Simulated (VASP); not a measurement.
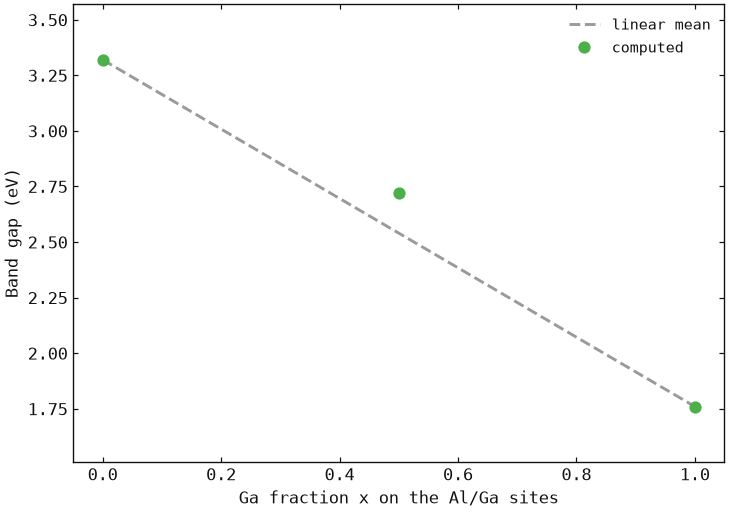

Band gap against composition for ordered alloys between AlN (x = 0) and GaN (x = 1) on the zincblende lattice, each cell relaxed with r2SCAN. Gaps are the smallest over the k points computed, and direct or indirect in the zone of each ordered cell. Level of theory: PBE, VASP PAW recommended PBE set, no spin polarisation, no spin-orbit coupling; code VASP 6.6.1.

> How large is the bowing?

With b = (linear mean − gap)/[x(1 − x)], the cells give −0.7 eV for AlGaN₂ (CuPt order).

| cell | x | atoms | space group | volume (Å³/atom) | gap (eV) | kind |
| --- | --- | --- | --- | --- | --- | --- |
| AlN | 0.00 | 2 | F-43m | 10.43 | 3.32 | indirect |
| AlGaN₂ | 0.50 | 4 | R3m (CuPt order) | 10.90 | 2.72 | direct |
| GaN | 1.00 | 2 | F-43m | 11.37 | 1.76 | direct |

The end compounds differ in kind (AlN indirect, GaN direct), so a band edge changes place along the series and b mixes that crossover with true bowing. The end compounds differ by 2.9 % in lattice parameter (cube root of the volume). Small ordered cells aren't random alloys; their gaps depend on the ordering. LDA, GGA and most meta-GGA functionals understate gaps. The usual form of AlN is wurtzite. AlGaN₂: the cell was built by a generator and needn't be a form met in nature. The usual form of GaN is wurtzite.

One of the runs behind this, the PBE single point (4 atoms in its input), took 4.8 min of wall time on one MPI rank of Intel Xeon Platinum 8488C. The command was `mpirun -np 1 vasp_std`. The host was shared with other jobs, which can slow a run.
